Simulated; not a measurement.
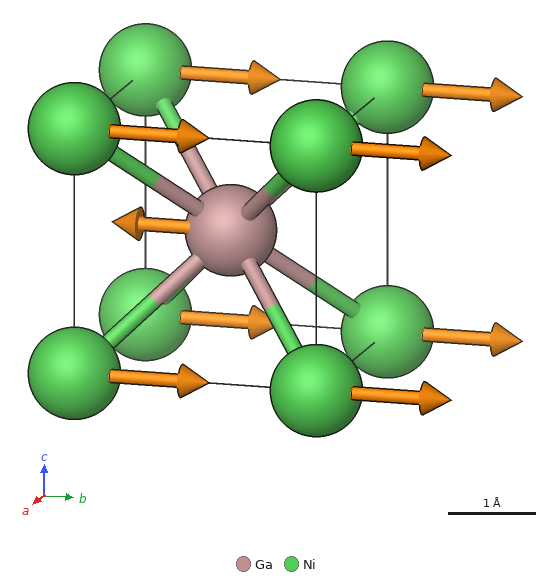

One vibrational mode of solid GaNi (a generated structure) at the zone centre. The orange arrows are the displacements of the atoms (eigenvector over the root of the mass), of arbitrary overall length and sign. The picture is a ball-and-stick view of the cell of the calculation, seen slightly off an axis.

Theory: DFT PBE, scalar-relativistic, plane waves, PAW. Set-up: plane-wave cutoff 420 eV; k-point mesh 20 × 20 × 20; occupations fermi dirac; smearing width 0.15 eV; no spin polarisation.

The frequencies depend somewhat on the k-mesh and the smearing.

### What mode is this, and where does it lie in the spectrum?

This is the T₁u mode (triply degenerate; one member of the set is drawn) at 196 cm⁻¹, the only optical level, infrared-active by symmetry. The Ni sublattice moves against the Ga sublattice, along b; the kinetic energy is shared as Ni 54 %, Ga 46 %. The crystal is a metal, so free carriers screen the infrared response.

The PBE phonon run behind this took 74 s (wall time) on one thread of Intel Xeon Platinum 8375C (Ice Lake), with a peak memory of 1.4 GiB. The host was shared, so the time is rough. The program was a development build.
